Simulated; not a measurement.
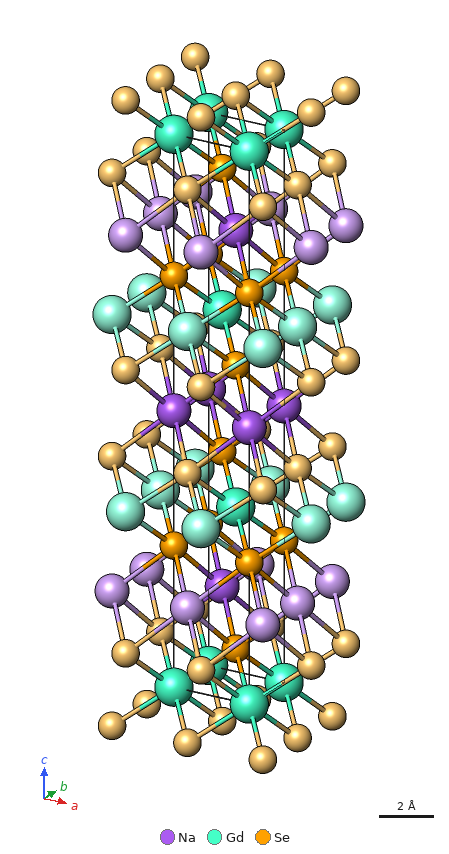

We look at a ball-and-stick model of the crystal slightly off an axis. Thin lines show the conventional unit cell, with boundary atoms drawn in all their periodic places. Bonded atoms from the next cells complete the picture, in fainter colours.

NaGdSe2, α-NaFeO₂ type, space group R-3m (No. 166), a = 4.193 Å, b = 4.193 Å, c = 21.019 Å, α = 90.00°, β = 90.00°, γ = 120.00°. Its origin is a structure type filled with these elements by a generator (whether the compound takes this form wasn't checked). Earlier steps of the study may have refined or changed the cell and positions. It was run through an electronic-structure code as a DFT input.

This one geometry was computed with an electronic-structure code (DFT, plane waves, PAW) at five levels of theory: PBE+U (U_eff = 6.00 eV on Gd f), PBE+U (U_eff = 3.00 eV on Gd f), PBE+U (U_eff = 2.00 eV on Gd f), PBE+U with spin-orbit coupling (U_eff = 6.00 eV on Gd f) and PBE+U (U_eff = 7.00 eV on Gd f).

> How does the band gap change with the level of theory?

PBE+U with spin-orbit coupling (U_eff = 6.00 eV on Gd f): a gap of 1.43 eV on the k-mesh; PBE+U (U_eff = 7.00 eV on Gd f): a gap of 1.57 eV on the k-mesh; PBE+U (U_eff = 6.00 eV on Gd f): a gap of 1.58 eV, indirect; PBE+U (U_eff = 3.00 eV on Gd f): a gap of 1.60 eV on the k-mesh; PBE+U (U_eff = 2.00 eV on Gd f): a gap of 1.62 eV on the k-mesh.

> Collect the results in a table.

| level | cutoff (eV) | k-mesh of the run's cell | gap (eV) | pressure (GPa) | absolute moment (μB/atom) |
| --- | --- | --- | --- | --- | --- |
| PBE+U (U_eff = 6.00 eV on Gd f) | 420 | 6×6×6 | 1.58 | 0.0 | 1.80 |
| PBE+U (U_eff = 3.00 eV on Gd f) | 420 | 6×6×6 | 1.60 | -0.1 | 1.79 |
| PBE+U (U_eff = 2.00 eV on Gd f) | 420 | 6×6×6 | 1.62 | -0.1 | 1.78 |
| PBE+U with spin-orbit coupling (U_eff = 6.00 eV on Gd f) | 420 | 6×6×6 | 1.43 | 0.0 | 1.79 |
| PBE+U (U_eff = 7.00 eV on Gd f) | 420 | 6×6×6 | 1.57 | 0.1 | 1.81 |

Gaps are taken on the k-mesh, the band path or extra points of each run.

Run times: 5 timed runs behind this (inputs of 4 atoms) took 8.5 to 51 s of wall time each (median 10 s), on 2 threads of Arm Neoverse V2. Among them: PBE+U single point (3 runs), 8.5 to 10 s each; PBE+U single point with spin-orbit coupling, 51 s. Launch command: `dft run input.yaml --threads 2 --pin off --max-ram 2662MiB --backend cpu --events-out ev --progress --plain --runs-dir out`. The times give a sense of scale, and aren't a controlled comparison. The hosts were shared, and the program was a development build.
